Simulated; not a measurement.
# ZnCdTe2: what a guessed cell relaxes into, part 3 of 3

Where does this trial cell of ZnCdTe2 go when cell and atoms are let free?

DFT PBE, scalar-relativistic, plane waves, PAW.

**4. Full relaxation**

The end of the coarse run is made exact in the group found at a tolerance of 0.06 Å and reduced to its primitive cell.

input.yaml reads:

```yaml
crystal:
  lattice:
    - [4.5095911721, 0.0, 0.0]
    - [-2.254795586, 3.9054205157, 0.0]
    - [0.0, 0.0, 7.4524441209]
  atoms:
    - { symbol: Zn, position: [0.6666666667, 0.3333333333, 0.5038127216] }
    - { symbol: Cd, position: [0.3333333333, 0.6666666667, 0.0098327995] }
    - { symbol: Te, position: [0.3333333333, 0.6666666667, 0.3927884801] }
    - { symbol: Te, position: [0.6666666667, 0.3333333333, 0.8635659788] }
basis:
  ecutwfc: 420
kpoints:
  mp_grid: { grid: [6, 6, 4] }
hamiltonian:
  xc: pbe
scf:
  occupations: { method: gaussian, width: 0.02 }
output:
  forces: true
  stress: true
  eigenvalues: true
  write_density: true
  write_potential: true
  elf: true
  volumetric_format: npy
relax:
  adjacent_minimum: "off"
  f_tol: 0.01
  max_steps: 80
  cell: { stress_tol: 0.05 }
```

The run is started by

```bash
$ dft run input.yaml --threads 1 --pin off --max-ram 2560MiB --backend cpu --events-out ev --progress --plain --runs-dir out
```

What it wrote, cut to the lines that bear on the results:

```text
Warning: RAYON_NUM_THREADS=1 ignored (pool sized by the plan → 1); use --threads N
[...]
Pseudopotentials: kind: paw
Pseudopotential: Zn, paw, valence charge 12, recommended cutoff 420 eV (normal), Zn.paw
Pseudopotential: Cd, paw, valence charge 20, recommended cutoff 420 eV (normal), Cd.paw
Pseudopotential: Te, paw, valence charge 16, recommended cutoff 420 eV (normal), Te.paw
Functional definition: PBE
[...]
Crystal: 4 atoms, lattice volume = 131.251 Å³
[...]
  cell:  # Å, volume = 131.2513 Å³
    - [4.509591172088082, -2.8867352668933506e-11, 0.0]
    - [-2.254795586019041, 3.9054205157247552, 0.0]
    - [0.0, 0.0, 7.4524441209]
  atoms:
    - { symbol: Zn, position: [0.6666666666666665, 0.33333333333333326, 0.5038127216] }
    - { symbol: Cd, position: [0.33333333333333326, 0.6666666666666666, 0.0098327995] }
    - { symbol: Te, position: [0.33333333333333326, 0.6666666666666666, 0.3927884801] }
    - { symbol: Te, position: [0.6666666666666665, 0.33333333333333326, 0.8635659788] }
```

It took 26 s on 1 thread of Intel Xeon at 2.70GHz, shared host; peak memory 0.46 GiB.

The steps of the relaxation:

| step | energy from step 1 (eV/cell) | largest force component (eV/Å) | pressure (GPa) | volume (Å³) |
| --- | --- | --- | --- | --- |
| 1 | 0.0000 | 0.0054 | 0.02 | 131.25 |
| 2 | 0.0000 | 0.0054 | 0.02 | 131.25 |

Step 1 is the start. Step 2 repeats the geometry before it on a plane-wave basis chosen anew for that cell, so its energy need not be comparable with the rows above.

|  | before | after | change |
| --- | --- | --- | --- |
| a (Å) | 4.510 | 4.510 | 0.0 % |
| b (Å) | 4.510 | 4.510 | 0.0 % |
| c (Å) | 7.452 | 7.452 | 0.0 % |
| volume (Å³/atom) | 32.81 | 32.81 | 0.0 % |
| shortest distance (Å) | 2.681 | 2.681 | 0.0 % |
| space group (0.01 Å) | P3m1 | P3m1 | same |

Forces and stress were held to the start's 6 operations: a distortion of lower symmetry was not tested.

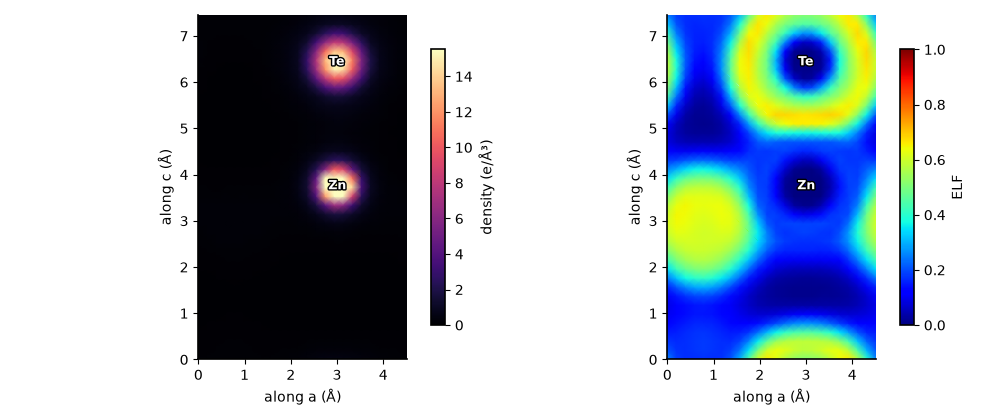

Density (left) and ELF (right) in a lattice plane of the grid's cell (edges 4.51 and 7.45 Å, at 0.333 of the third edge), which holds Zn and Te. Only atoms in the plane are labelled; the density scale stops at 15.52 e/Å³. Both are smooth fields of the valence electrons: close to the nuclei they are not physical.

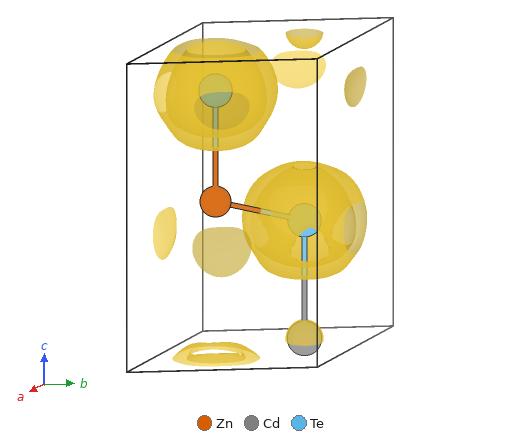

Surface of ELF = 0.63, drawn in one cell.

Maxima of ELF outside the ion cores: 0.72 on the Te–Zn line, 1.3 Å from Te; 0.69 beside Te, off the lines to its neighbours, 1.3 Å from Te.

**5. What came out**

What follows sums up all 3 parts. Changes of volume or cell count from the first structure of part 1.

| quantity | value |
| --- | --- |
| symmetry at the end (tolerance 0.02 Å) | space group P3m1 (No. 156) |
| conventional cell | a = 4.510 Å, b = 4.510 Å, c = 7.452 Å, α = 90.00°, β = 90.00°, γ = 120.00° |
| volume | 32.81 Å³/atom |
| energy over the elements | -0.44 eV/atom |
| gap on the mesh | 0.63 eV |

What this shows: The space group P3m1 (No. 156) is kept, and the volume per atom grows by 21.8 % from the first guess. It lies below the elements, which doesn't yet make it stable: competing phases were not computed in this session. No finished test with a distortion of lower symmetry is shown, so the end may be a saddle point. Spin-orbit coupling is left out, which matters for the bands of Te.
